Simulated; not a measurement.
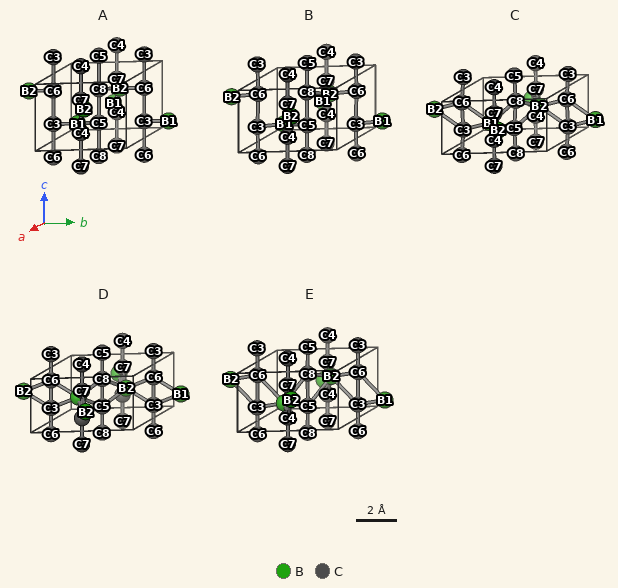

5 geometries from one relaxation of crystalline BC$_{3}$ (built on the random type) (coarse preliminary run), in shuffled order. Style: ball-and-stick. Shown: the cell of the calculation, slightly off an axis.

Case: random cell with space group P-3m1 (No. 164).

The calculation used an electronic-structure code, DFT PBE, scalar-relativistic, plane waves, PAW. Set-up: plane-wave cutoff 420 eV; k-point mesh 6 × 6 × 6; occupations gaussian; smearing width 0.1 eV; no spin polarisation; cell and atoms relaxed; force threshold 0.04 eV/Å; at most 70 steps.

Put them in the order of the run, from the start to the converged end.

A, B, E, C, D. They are steps 0, 2, 3, 5, 14, at +12.774 eV per cell of the calculation, +7.410 eV per cell of the calculation, +4.899 eV per cell of the calculation, +0.845 eV per cell of the calculation relative to the last. The energy falls by 12.774 eV per cell of the calculation in 12 accepted moves (14 points after the start). Largest force component: 6.5 eV/Å at the start, 0.007 eV/Å at the end. The pressure goes from 40.03 to 0.03 GPa. The SCF was repeated twice at an unchanged geometry on a basis and grid sized afresh for the cell, which shifted the energy by 0.136 eV per cell of the calculation at most. The largest moves relative to the cell, 0.58 Å, are those of B1 and B2. B1 goes along +c. By element the largest moves are B 0.58 Å, C 0.02 Å. Cell: a = b 4.681 → 5.274 Å (+12.7 %), c 3.524 → 2.831 Å (−19.7 %). Volume +2.0 %. Among the contacts that change: B1–C6 2.100 → 1.686 Å, C3–C6 1.762 → 1.383 Å, B1–C3 1.360 → 1.686 Å, C3–C6 (another image) 1.762 → 1.449 Å. Bond angles that change, for instance: B1–C3–C6 83.5° → 64.6°, B1–C3–C6 96.5° → 115.4°, C3–B1–C4 118.7° → 102.9°. The space group (tolerance 0.01 Å) goes from P-3m1 (No. 164) to P6/mmm (No. 191). The run took 43 s on 1 thread of Arm Neoverse V2, on a shared host, peak memory 0.34 GiB.
